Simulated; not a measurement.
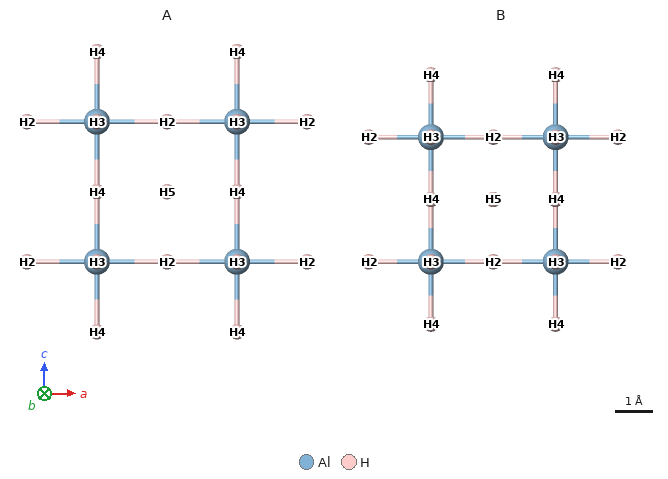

Two geometries of solid AlH$_{4}$ (a generated structure, set up in Pm-3m) (coarse preliminary run), drawn at one scale. One is the start of a relaxation, the other its converged end. The picture is a ball-and-stick view of the cell of the calculation, seen along the b axis.

Computed with DFT PBE, scalar-relativistic, plane waves, PAW. (plane-wave cutoff 420 eV; k-point mesh 4 × 4 × 4; occupations gaussian; smearing width 0.1 eV; no spin polarisation; cell and atoms relaxed; force threshold 0.04 eV/Å; at most 70 steps)

Which one is relaxed?

Answer. Structure B is the relaxed one. No atom moves by more than 0.005 Å relative to the cell. Cell: a = b = c 3.811 → 3.391 Å (−11.0 %). Volume −29.6 %. Among the contacts that change: Al–H 1.906 → 1.695 Å. The space group stays Pm-3m (No. 221). The energy falls by 0.794 eV per cell of the calculation in 4 accepted moves (5 points after the start). All forces vanish by symmetry, so only the cell relaxes. The pressure goes from −12.02 to −0.16 GPa. The SCF was repeated once at an unchanged geometry on a basis and grid sized afresh for the cell, which shifted the energy by 7.5 meV per cell of the calculation at most. Cost: 6 s on 1 thread of Intel(R) Xeon(R) Processor @ 2.70GHz (shared host), peak memory 0.3 GiB.

Limits of the set-up: the k-point mesh may be coarse for a cell with partly filled bands.
